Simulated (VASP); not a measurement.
**Molecular dynamics of C (part 5 of 5)**

The same run, continued: C (slab, 18 atoms in the cell); Kohn-Sham DFT of a periodic cell, PBEsol, VASP PAW PBE potentials, recommended, no spin polarisation (VASP 6.6.1); cutoff 520 eV, 2×2×1 k-mesh, fermi-dirac of 0.05 eV. It belongs to a series of runs on one base structure; here: dynamics from the last frame of the run before.

Geometry of the input (Å; fractional positions):
```
7.3980  0.0000  0.0000
-3.6990  6.4069  0.0000
0.0000  0.0000  13.0000
C  0.0024  0.0094  0.0806
C  0.2305  0.1169  0.0786
C  -0.0066  0.3292  0.0762
C  0.2261  0.4381  0.0718
C  -0.0083  0.6601  0.0818
C  0.2266  0.7715  0.0772
C  0.3223  -0.0026  0.0763
C  0.5592  0.1181  0.0774
C  0.3417  0.3385  0.0664
C  0.5595  0.4461  0.0706
C  0.3334  0.6552  0.0767
C  0.5469  0.7775  0.0779
C  0.6546  0.0010  0.0780
C  0.8822  0.1063  0.0776
C  0.6716  0.3396  0.0710
C  0.8836  0.4389  0.0812
C  0.6824  0.6791  0.0862
C  0.8920  0.7770  0.0793
```

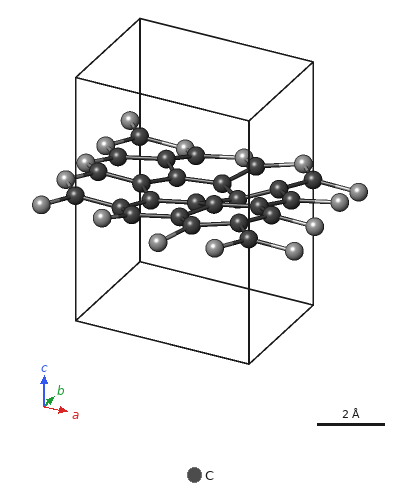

**Figure 1.** The geometry at step 23 of the log (ball-and-stick view of the cell of the calculation, with the vacuum cut short, seen slightly off an axis; neighbours outside the cell are drawn fainter).

### Trajectory as extended XYZ, continued
```
18
Lattice="7.3980 0.0000 0.0000 -3.6990 6.4069 0.0000 0.0000 0.0000 13.0000" Properties=species:S:1:pos:R:3:forces:R:3 step=8 energy=-170.89242 temperature=1210.2
C     0.0110    0.0003    1.0885   -2.9918   1.6716  -0.4855
C     1.2007    0.6734    0.8851    3.2335   2.4854   1.1352
C     6.1046    2.1564    1.1054    1.6399  -2.7348  -0.5564
C    -0.0032    2.7984    0.9025    1.4292   1.9249   0.9332
C    -2.4026    4.2869    1.1627   -2.0613   0.1542  -2.5661
C    -1.1904    4.9814    0.9962    0.6018  -2.1823   1.3672
C    -1.2488    6.3590    1.0206   -0.8724   2.8156  -0.8528
C     3.6550    0.7417    1.0675    0.2516  -2.9686  -1.7027
C     1.3154    2.2064    0.8141   -3.5777  -3.8289   0.7404
C     2.5059    2.9049    0.8913   -1.3906   0.0012   0.1153
C     0.0832    4.2180    0.9766   -3.4481  -0.1601  -0.3784
C     1.2628    4.9505    0.9774   -1.6928   0.8476  -0.7402
C     1.1848    6.3576    0.9231   -0.2056   2.9664   2.6841
C     6.0301    0.6929    1.1868    3.8368   0.3951  -2.2307
C     3.6588    2.1073    0.9769    2.6095   2.3488   0.5640
C     4.9325    2.8463    1.0392   -1.4892   0.7133   0.7200
C     2.4528    4.3375    0.9640    4.2437  -1.9838   0.0989
C     3.7383    5.0425    1.0219   -0.1200  -2.4465   1.1511
18
Lattice="7.3980 0.0000 0.0000 -3.6990 6.4069 0.0000 0.0000 0.0000 13.0000" Properties=species:S:1:pos:R:3:forces:R:3 step=16 energy=-170.46695 temperature=1369.2
C     7.3319    0.0080    1.1049    2.2529   0.5911  -0.7534
C     1.2203    0.7024    0.7961   -1.0160  -0.6851   2.8243
C     6.1623    2.1034    1.1996   -1.1686   3.4313  -1.4365
C    -0.0215    2.8514    0.9168   -0.1639  -2.5602   0.9749
C    -2.3907    4.3415    1.1497   -3.5616  -2.7880  -1.3748
C    -1.1877    4.9558    1.0502   -0.0096   3.1424   0.2890
C     2.4765    0.0016    1.0104   -2.9394  -2.6191  -1.0282
C     3.6412    0.6301    1.0513    4.0896   4.8979  -0.4385
C     1.2028    2.0795    0.7997    1.2416   3.4777   0.1504
C     2.4731    2.9159    0.8718   -0.1018  -6.4285  -0.1471
C    -0.0236    4.2429    0.9355    3.9193   0.7359  -0.1220
C     1.3067    4.9762    0.9072   -3.0740   0.4982  -1.1050
C     4.9314    0.0029    0.9554   -1.0202  -2.1203   2.1319
C     6.0976    0.7257    1.2712    1.7597  -0.7538  -2.1861
C     3.7043    2.1263    1.0616   -1.5311   0.7769  -0.9218
C     4.8974    2.9128    1.0609    2.0409  -2.3033   1.6198
C     2.5100    4.2460    0.7938    1.1610   3.7244   2.1765
C     3.7551    5.0256    1.0642   -1.8819  -1.0405  -0.6569
18
Lattice="7.3980 0.0000 0.0000 -3.6990 6.4069 0.0000 0.0000 0.0000 13.0000" Properties=species:S:1:pos:R:3:forces:R:3 step=23 energy=-169.52734 temperature=1396.2
C     7.3359    0.0500    1.0887    5.1759  -3.2291  -0.6865
C     1.2181    0.7121    0.8219   -3.0237  -2.0319   1.8586
C    -1.2165    2.1639    1.2375   -0.8421  -0.0782  -0.8681
C    -0.0377    2.8272    0.9728    0.2451   1.7403  -0.3211
C     4.8873    4.2926    1.0761    4.9066  -0.7590   1.3023
C    -1.1811    5.0247    1.1195   -3.4846  -1.7196  -1.4050
C    -1.2898    6.3901    0.9553    4.7447   1.6548  -0.0353
C     3.7590    0.6779    1.0099   -3.5144   2.1572   1.0078
C     1.1239    2.0664    0.7957    3.3770   2.0327   0.1512
C     2.4327    2.6997    0.8421    1.9666   5.7560  -0.4747
C    -0.0049    4.3018    0.8878    0.8201  -0.7096   0.7201
C     1.2043    5.0254    0.7916    3.5460  -1.4887   0.3699
C     4.9483    0.0022    1.0857    0.8699  -0.7033  -0.2727
C     6.2345    0.7375    1.2615   -4.9403   0.9777  -0.6842
C     3.7073    2.1857    1.1148   -0.8196  -4.1982  -1.2763
C     4.9304    2.8924    1.1496   -0.4115   0.0167   0.2956
C     2.6368    4.2552    0.7033   -8.7485  -2.9773   1.5250
C     3.6995    4.9500    1.0862    0.1165   3.5335  -1.1892
18
Lattice="7.3980 0.0000 0.0000 -3.6990 6.4069 0.0000 0.0000 0.0000 13.0000" Properties=species:S:1:pos:R:3:forces:R:3 step=31 energy=-169.07189 temperature=1493.1
C    -3.6199    6.3793    1.0495   -7.3138  -1.4623   0.8286
C     1.1534    0.6685    0.9325    7.2159   3.7686  -1.0342
C    -1.2290    2.2246    1.2456    0.8591  -3.7014   0.0342
C    -0.0245    2.8731    1.0240    1.3885   2.9098  -1.5508
C     4.9050    4.2172    1.0418   -0.2347   3.6140   2.0223
C    -1.2947    5.0435    1.1362    2.9376  -1.2825  -2.7532
C     2.4964    0.0278    0.8853   -1.2702   0.3147   1.4303
C     3.7809    0.7971    1.0052   -1.4817  -6.9324   1.1816
C     1.1598    2.1302    0.8048    0.8282  -2.6364   1.0372
C     2.4558    2.6715    0.7823   -1.4225   6.0181  -0.0437
C     0.0389    4.3427    0.8661   -3.2512  -1.5866   1.3624
C     1.2296    5.0254    0.6666    1.4382  -0.8594   2.7544
C     1.2941    6.3893    1.2296    0.4743   1.9903  -3.5474
C     6.2310    0.7654    1.2097   -1.4078  -1.5051   0.1803
C     3.6889    2.1089    1.1248    2.0075   2.6326  -0.5016
C     4.9399    2.8581    1.2755   -2.3817  -0.0702  -1.2339
C     2.4523    4.1785    0.6751    0.3710   1.3573   1.8904
C     3.6331    4.9605    1.0454    1.2340  -2.5517  -2.0638
18
Lattice="7.3980 0.0000 0.0000 -3.6990 6.4069 0.0000 0.0000 0.0000 13.0000" Properties=species:S:1:pos:R:3:forces:R:3 step=39 energy=-168.04045 temperature=1133.8
C     3.6880    6.2680    1.0370    1.2732   4.2307  -0.1908
C     1.3225    0.7290    1.0162   -3.7856  -2.0194  -0.9178
C    -1.2268    2.1480    1.2531    0.5522   2.3034  -0.0421
C     0.0500    3.0109    1.0137   -2.2711  -7.5902   0.3964
C     4.9249    4.2713    1.0998   -1.8133  -1.0943   0.2381
C    -1.2897    4.9978    1.0242    1.0574   1.9142  -0.8728
C     2.5352    0.0847    0.8749   -2.8185  -4.6320   1.3718
C     3.7462    0.6748    1.0641    2.2554   2.9585   0.5092
C     1.2433    2.1167    0.8600   -0.4413   2.9164   0.3445
C     2.4502    2.8712    0.7244    0.1771  -8.1951   1.6752
C    -0.0509    4.3352    0.9013    2.2981   2.0311  -0.6842
C     1.2964    5.0063    0.6661   -7.3009   3.2671   3.3800
C     5.0342    0.0288    1.2143   -3.6122  -2.7892  -3.5282
C     6.1701    0.7346    1.1601    3.6211  -0.3785   0.4288
C     3.7250    2.1064    1.0983   -2.2937   0.6663  -0.8916
C     4.8797    2.8227    1.3495    3.6846   0.8316  -1.9282
C     2.2570    4.1533    0.7281    9.4290   4.9895   0.2860
C     3.6325    4.8952    0.9148   -0.0235   0.6071   0.4235
```

### Summary

| quantity | value |
| --- | --- |
| outcome | finished |
| mean temperature over the second half | 1438 K |
| trajectory | 40 frames kept |
| electrons treated | 72 |
| potential energy (free energy of the electrons) (last step) | −168.0405 eV |
| final volume (last step) | 616.17 Å³ |
| largest force (length of the vector) (last step) | 10.672 eV/Å |
| wall time | 35 min |
| peak memory | 0.81 GiB |

### Remarks

The k-point mesh may be coarse for a cell of this size, so the results may not be converged.

Hardware used: one MPI rank of AMD EPYC 9R45 (Zen 5). The host was shared with other jobs.
